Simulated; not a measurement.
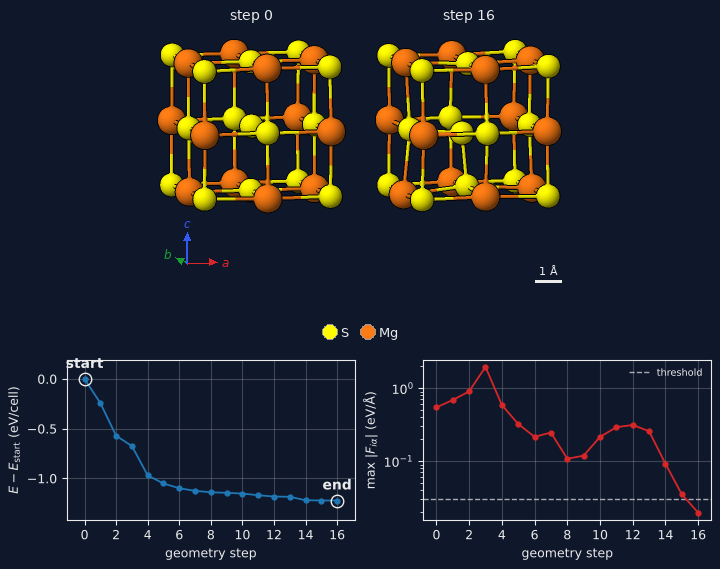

First and last geometry of a relaxation of a defect cell of composition S$_{33}$Mg$_{31}$, with the history of the run. The picture is a ball-and-stick view of the atoms within 5.0 Å of the atom that moves most (axes of the cell of the calculation (origin shifted)), seen slightly off an axis.

Theory: DFT, PBEsol, PAW, plane waves. Set-up: plane-wave cutoff 420 eV; k-point mesh 1 × 1 × 1; mesh shifted by (0.25, 0.25, 0.25); no spin polarisation; atoms relaxed in a fixed cell; force threshold 0.03 eV/Å; at most 80 steps.

> What do the curves and the structures tell?

It converged. The largest move is that of an S atom, 0.39 Å roughly along [−1 0 −1]. By element the largest moves are S 0.39 Å, Mg 0.23 Å. The lattice vectors keep their values. Near-neighbour distances that change, for instance: S–S 2.577 → 2.139 Å, Mg–S 2.529 → 2.623 Å, Mg–S 2.605 → 2.679 Å, Mg–S 2.549 → 2.622 Å. New near contacts form, among them: S–S (2.57 → 2.14 Å), S–S (2.58 → 2.14 Å). Over 16 geometry steps the energy falls by 1.222 eV per cell of the calculation. Largest force component: 0.55 eV/Å at the start, 0.02 eV/Å at the end.

The PBEsol relaxation behind this (64 atoms in its input) took 12 s (wall time) on one NVIDIA GB200 GPU, with 8 threads of Arm Neoverse V2. Command: `dft run in.yaml --threads 8 --pin off --max-ram 118750MiB --runs-dir r --events-out ev --progress --plain --backend cuda --devices 0, --max-vram 170GiB`. The host was shared, and the program was a development build.
